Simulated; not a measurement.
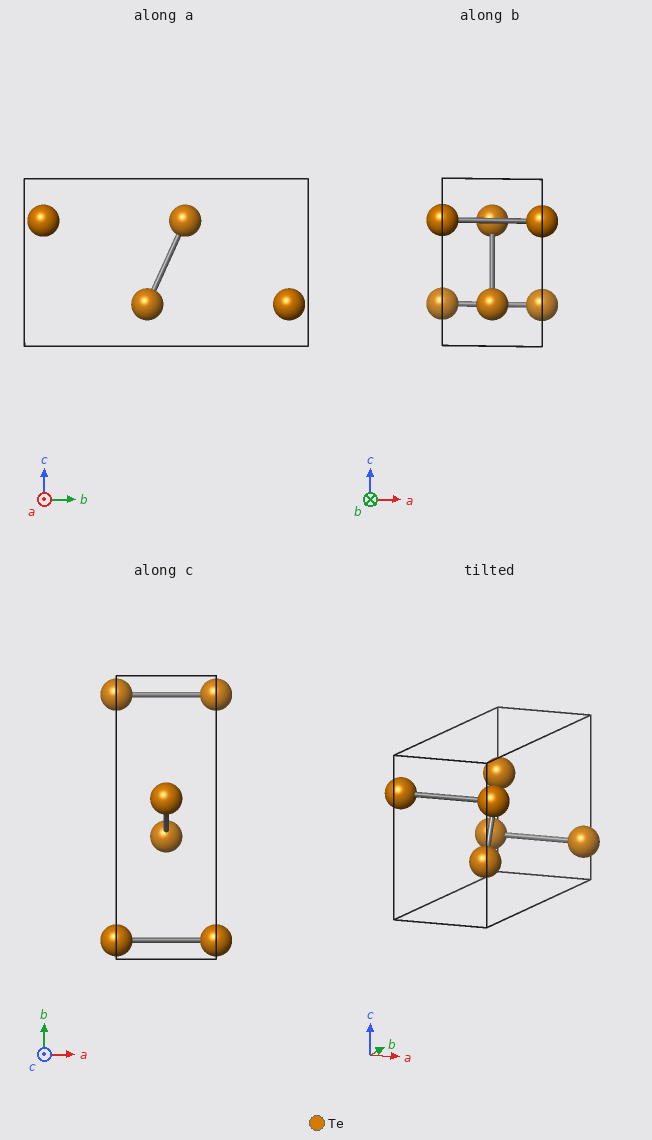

The image is a ball-and-stick drawing of a crystal, viewed along the a axis, along the b axis, along the c axis and slightly off an axis. The edges of the conventional unit cell are marked.

Lattice parameters: a = 3.0457 Å, b = 8.6677 Å, c = 5.1134 Å, α = 90.000°, β = 90.767°, γ = 90.000°.

> Write down what is shown as a CIF in P1 with every atom of the cell, with free fractional coordinates to two decimals.

```cif
data_structure
_symmetry_space_group_name_H-M 'P 1'
_symmetry_Int_Tables_number 1
_cell_length_a 3.0457
_cell_length_b 8.6677
_cell_length_c 5.1134
_cell_angle_alpha 90.000
_cell_angle_beta 90.767
_cell_angle_gamma 90.000
_cell_volume 134.98
loop_
_atom_site_label
_atom_site_type_symbol
_atom_site_fract_x
_atom_site_fract_y
_atom_site_fract_z
_atom_site_occupancy
Te1 Te 0.00 0.07 0.75 1
Te2 Te 0.00 0.93 0.25 1
Te3 Te 0.50 0.57 0.75 1
Te4 Te 0.50 0.43 0.25 1
```

The structure was taken from a structure type filled with this element by a generator (whether the element takes this form wasn't checked). Earlier steps of the study may have refined or changed the cell and positions. It was run through an electronic-structure code as a DFT input.

At this level of theory the cell isn't at rest (compressed, at 7 GPa), so its distances can differ from those at equilibrium, the more so the softer the solid.

Cost: the PBE equation of state behind this (2 atoms in its input) took 36 s of wall time on one thread of Intel Xeon Platinum 8259CL (Skylake/Cascade Lake). Command: `dft run input.yaml --threads 1 --pin off --max-ram 3584MiB --backend cpu --events-out ev --progress --plain --runs-dir out`. The host was shared with other jobs. The program was a development build.
